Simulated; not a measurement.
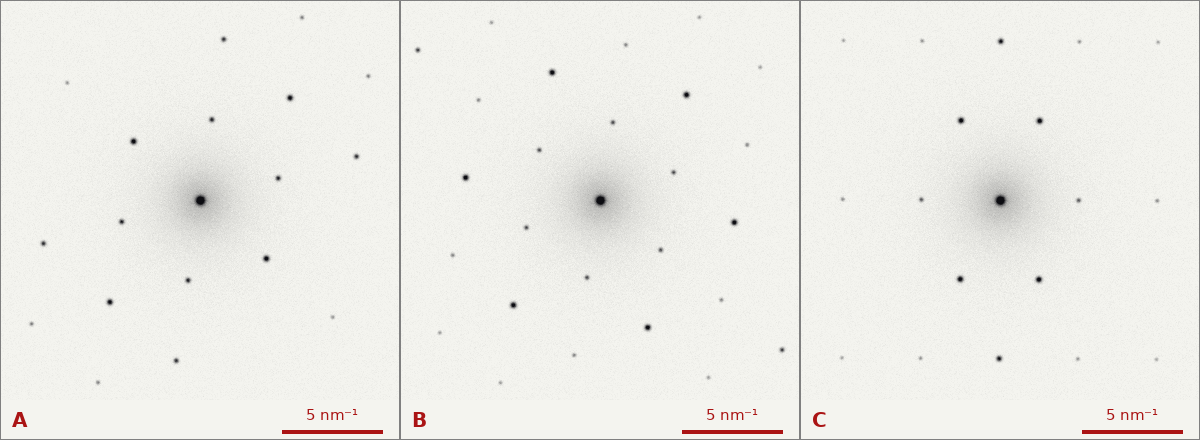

The patterns are kinematic simulations for 200 kV electrons (no multiple scattering; isotropic B = 0.5 Å²).

All three come from Au, space group P6_3/mmc (No. 194), a = 2.94 Å, c = 9.83 Å (hexagonal axes). Structure: coordinates from a relaxation with DFT, revPBE, plane waves (420 eV) with PAW, scalar-relativistic; the starting structure was generated, so it need not be a known form of this composition.

```
Au
1.0
     2.93717    0.00000    0.00000
    -1.46859    2.54366    0.00000
     0.00000    0.00000    9.82985
Au
4
Cartesian
  0.0000 0.0000 0.0000
  0.0000 0.0000 4.9149
  0.0000 1.6958 2.4575
  1.4686 0.8479 7.3724
```

Assign the zone axes [001], [201], [211] to A, B and C.

A is [211]: centred rectangular net of 0 1 -1 at d = 2.46 Å and -1 1 1 at d = 2.46 Å, at 66.1°. B is [001]: hexagonal net of 1 -1 0 at d = 2.54 Å and 1 0 0 at d = 2.54 Å, at 60.0°. C is [201]: centred rectangular net of 0 1 0 at d = 2.54 Å and 1 0 -2 at d = 2.26 Å, at 63.6°.

The revPBE relaxation behind this (4 atoms in its input) took 18 s of wall time on 2 threads of Arm Neoverse V2. Launch command: `dft run input.yaml --threads 2 --pin off --max-ram 5120MiB --backend cpu --events-out ev --progress --plain --runs-dir out`. The host was shared with other jobs. The program was a development build.
